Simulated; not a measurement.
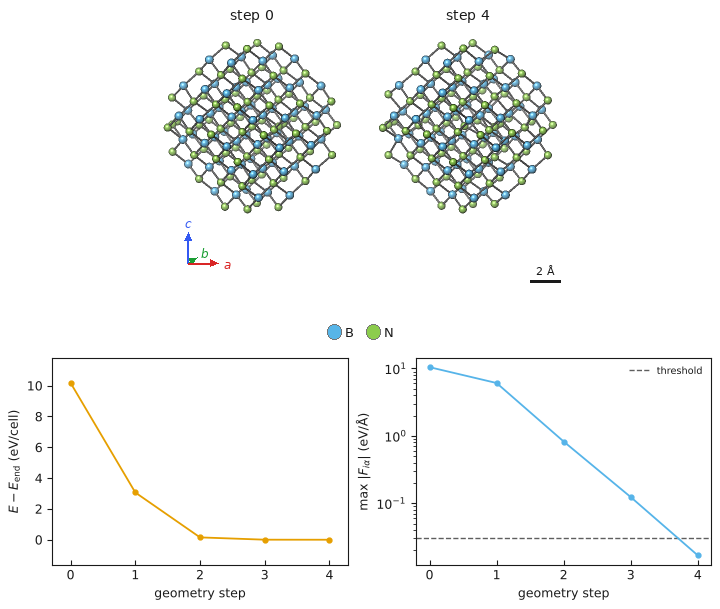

First and last geometry of a relaxation of a defect cell of composition B32N33 (cell charge −3), with the history of the run. The picture is a ball-and-stick view of the atoms within 5.8 Å of the atom that moves most (axes of the cell of the calculation (origin shifted)), seen slightly off an axis.

Computed with an electronic-structure code, DFT, PBEsol, PAW, plane waves. (plane-wave cutoff 420 eV; k-point mesh 1 × 1 × 1; mesh shifted by (0.25, 0.25, 0.25); no spin polarisation; atoms relaxed in a fixed cell; force threshold 0.03 eV/Å; at most 80 steps)

Question: Did the run converge, and what did it change?

Answer: It converged. An N atom moves most: 0.24 Å roughly along −a. By element the largest moves are N 0.24 Å, B 0.13 Å. The cell stays as it was. Among the contacts that change: B–N 1.502 → 1.688 Å, B–N 1.560 → 1.735 Å, B–N 1.523 → 1.688 Å, B–N 1.589 → 1.734 Å. Among the angles between lasting bonds that change: B–N–B 109.8° → 87.9°, B–N–B 108.9° → 87.9°, B–N–B 106.6° → 87.9°. The energy falls by 10.182 eV per cell of the calculation in 4 geometry steps. The largest force component goes from 10 to 0.017 eV/Å. The run took 17 s on 7 threads of Arm Neoverse-V2, peak memory 0.87 GiB.

Limits of the set-up: the periodic images lie only 7.2 Å apart, so the values are limited by the cell's size; the cell is charged, on a uniform background, and energies carry no finite-size correction.
